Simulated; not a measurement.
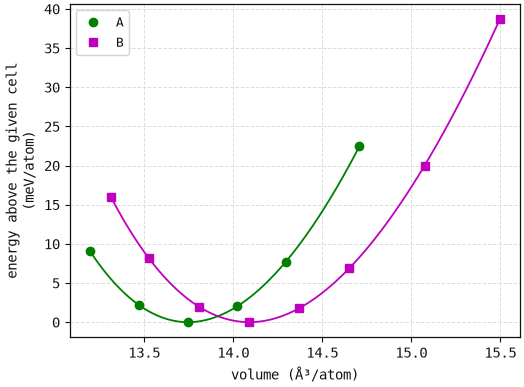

The figure compares two calculations of the energy against volume, each curve from its own zero. The first is for LaF₃, space group P6_3/mmc (No. 194) (cell built by us, not taken from a database).

The cell holds 8 atoms.

How it was computed, with an electronic-structure code: plane-wave density functional theory, PAW datasets, Gaussian smearing 0.05 eV: equation of state, the given cell scaled in volume with shape and atoms relaxed at each volume (as far as symmetry leaves them free); third-order Birch-Murnaghan fit. Level: r2SCAN, no spin polarisation.

PAW set soft_2; wave cutoff 500 eV; k mesh 6×6×4.

In the second, the level changes from r2SCAN to PBE, each curve being scaled from that level's own relaxed cell. The second calculation uses wave cutoff 420.0 eV and k mesh 8×8×4.

Q: Which of A and B is the second calculation, and what did the change do?

A: B. The equilibrium volume rises from 13.75 to 14.09 Å³/atom (+2.5 %) and the bulk modulus falls from 122 to 107 GPa (−12 %).

V0 and the bulk modulus come from third-order Birch–Murnaghan fits.

Run times: 14 of the runs behind this (inputs of 8 atoms) took 2.6 to 19 s of wall time each (median 6.2 s), on 4 threads of AMD EPYC 9B45 (Zen 5) or Intel Xeon 6975P-C (Granite Rapids). The hosts were shared, so the times are rough. The program was a development build.
